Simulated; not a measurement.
## Mending a single-point calculation on BN

System: BN (Fm-3m, 2 atoms in the cell).
Method of the first run: DFT, PBE, plane waves, PAW.

The structure was built on a prototype by a generator. The geometry comes from this level: r2SCAN. Text and figures count atoms from 1; the logs count them from 0 in places.

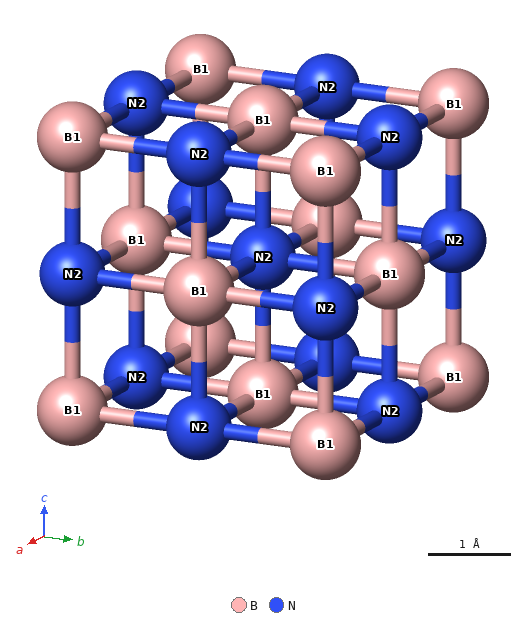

**Figure 1.** The input geometry (ball-and-stick view of the cell 4 times as large as that of the calculation, set on its symmetry axes, seen at an oblique angle; atoms are numbered from 1 in the order of the input). Near neighbours in the crystal (not all of them lie inside the picture): B has 6 N at 1.75 Å; N has 6 B at 1.75 Å.

## The input, the first run
```yaml
crystal:
  lattice:
    - [0.0, 1.745825935, 1.745825935]
    - [1.745825935, 0.0, 1.745825935]
    - [1.745825935, 1.745825935, 0.0]
  atoms:
    - { symbol: B, position: [0.0, 0.0, 0.0] }
    - { symbol: "N", position: [0.5, 0.5, 0.5] }
kpoints:
  mp_grid: { grid: [8, 8, 8] }
hamiltonian:
  xc: pbe
scf:
  occupations: { method: fixed }
  n_extra_bands: 4
  n_bands: 12
output:
  forces: true
  stress: true
  eigenvalues: true
```

Command:
```bash
dft run input.yaml --threads 4 --pin off --max-ram 3686MiB --backend cpu --events-out ev --progress --plain --runs-dir out
```

Hardware: 4 threads of Arm Neoverse V1, 24 GiB of memory available, shared host.

## Output (the first run)
```
Error: YAML parse error: error: line 16 column 3: unknown field `n_bands`, expected one of max_iter, algorithm, n_extra_bands, self_checks, convergence, lower_state_search, omitted_lower_state_checks, lower_solution_reach, mixing, occupations, eigensolver, initial_density, exx
  --> <input>:16:3
   |
14 |   occupations: { method: fixed }
15 |   n_extra_bands: 4
16 |   n_bands: 12
   |   ^ unknown field `n_bands`, expected one of max_iter, algorithm, n_extra_bands, self_checks, convergence, lower_state_search, omitted_lower_state_checks, lower_solution_reach, mixing, occupations, eigensolver, initial_density, exx
17 | output:
18 |   forces: true
   |
```

Q: What went wrong, and how is the input to be mended?

A: Some settings of this run were drawn to be unusual or wrong. The program refused the input: “YAML parse error: error: line 16 column 3: unknown field `n_bands`, expected one of max_iter, algorithm, n_extra_bands, self_checks, convergence, lower_state_search, omitted_lower_state_checks, lower_solution_reach, mixing, occupations, eigensolver, initial_density, exx --> <input>:16:3 | 14 | occupations: { method: …”

A run of the same system that converges differs from this input as follows (lines with − go, lines with + come):
```diff
-  n_bands: 12
```

## Output, shortened to warnings, some set-up lines, iterations and results (the second run)
```
Basis set: ecut = 420 eV, 181 PW (Γ), exchange–correlation on 36×36×36 points (8 copies of the dense FFT grid, shifted against one another)
Symmetry: 48 space group operations
k-points: 29 of 512
Initial density: superposition of atomic densities (neutral atoms: chi_scale 0, normalization atom), corrected by the library's trained network
[...]
SCF iter   1: F=—  HF=-538.769736 eV  |F-HF|=—  |Δ(HF+E_count)|=         —  Δρ=1.36e-2  dr2=1.59e-2  ethr=1.77e-3  ⟨swp⟩=3.8  Hψ=1342  notcnv=0  defer=52
SCF iter   2: F=—  HF=-538.766454 eV  |F-HF|=—  |Δ(HF+E_count)|=   3.28e-3  Δρ=4.48e-3  dr2=1.45e-3  ethr=1.99e-4  ⟨swp⟩=2.4  Hψ=555  notcnv=0  defer=55
SCF iter   3: F=—  HF=-538.766139 eV  |F-HF|=—  |Δ(HF+E_count)|=   3.16e-4  Δρ=1.22e-3  dr2=4.95e-5  ethr=1.81e-5  ⟨swp⟩=2.6  Hψ=373  notcnv=0  defer=55
SCF iter   4: F=—  HF=-538.766286 eV  |F-HF|=—  |Δ(HF+E_count)|=   1.47e-4  Δρ=6.94e-5  dr2=2.39e-7  ethr=6.19e-7  ⟨swp⟩=2.0  Hψ=373  notcnv=0  defer=34
SCF iter   5: F=-538.766286 eV  HF=-538.766286 eV  |F-HF|=5.80e-9  |Δ(HF+E_count)|=   2.46e-7  Δρ=9.27e-6  dr2=1.83e-9  ethr=2.99e-9  ⟨swp⟩=2.4  Hψ=351  notcnv=0  defer=34
SCF iter   6: F=-538.766286 eV  HF=-538.766286 eV  |F-HF|=4.66e-12  |Δ(HF+E_count)|=   6.31e-9  Δρ=5.10e-7  dr2=1.45e-11  ethr=2.29e-11  ⟨swp⟩=3.1  Hψ=1112  notcnv=0
SCF 1 converged in 6 iterations: F = -538.766286 eV  dr2 = 1.45e-11
SCF converged after 6 iterations
Free energy (F): -538.766286 eV
Harris-Foulkes:  -538.766286 eV  (|F-HF|=4.66e-12)
Internal energy: -538.766286 eV  (E = F + TS)
E sigma→0 (E₀):  -538.766286 eV
Fermi energy:    14.510146 eV
--- Per-component energies (eV) ---
  E_band       = 46.995852
  E_kinetic    = 183.545668
  E_local      = -126.206911  (includes V_loc(G=0)·N_el)
  E_nonlocal   = 55.883915
  E_hartree    = 35.754615
  E_xc         = -93.071709
  E_vxc        = -115.923765  (∫ρ·V_xc dr)
  E_paw        = -205.823596  (= ΣΔE_a)
  E_vpaw       = -21.812416  (= ΣTr[D̂ρ^β])
  E_aug_tail   = 0.000094  (compensation charges beyond the density's cutoff)
  E_ewald      = -388.848362
  E_smearing   = -0.000000  (= −TS)
  E_closure    = 0.000000  (closes the sum)
  Σ components = -538.766286   (vs F -538.766286, Δ=0.00e0)
--- Forces (eV/Å), atoms counted from 1 ---
  atom   1  B     -0.00000000     0.00000000    -0.00000000
  atom   2  N      0.00000000    -0.00000000     0.00000000
  max |Σ_I F_I| component: 7.99e-30 eV/Å
--- Stress (GPa, compression-positive) ---
        3.881470      -0.000000       0.000000
       -0.000000       3.881470      -0.000000
        0.000000      -0.000000       3.881470
  P = ⅓ Tr σ = 3.8815 GPa (38.815 kbar)
```

## The two runs side by side

```csv
quantity,the first run,the second run
outcome,refused,converged
free energy per atom (eV),–,−269.3831
gap on the mesh (eV),–,1.34
pressure (GPa),–,3.88
volume per atom (Å³),–,5.32
largest force (eV/Å),–,0.000
SCF iterations,–,6
irreducible k-points,–,29
plane waves at Γ,–,181
```
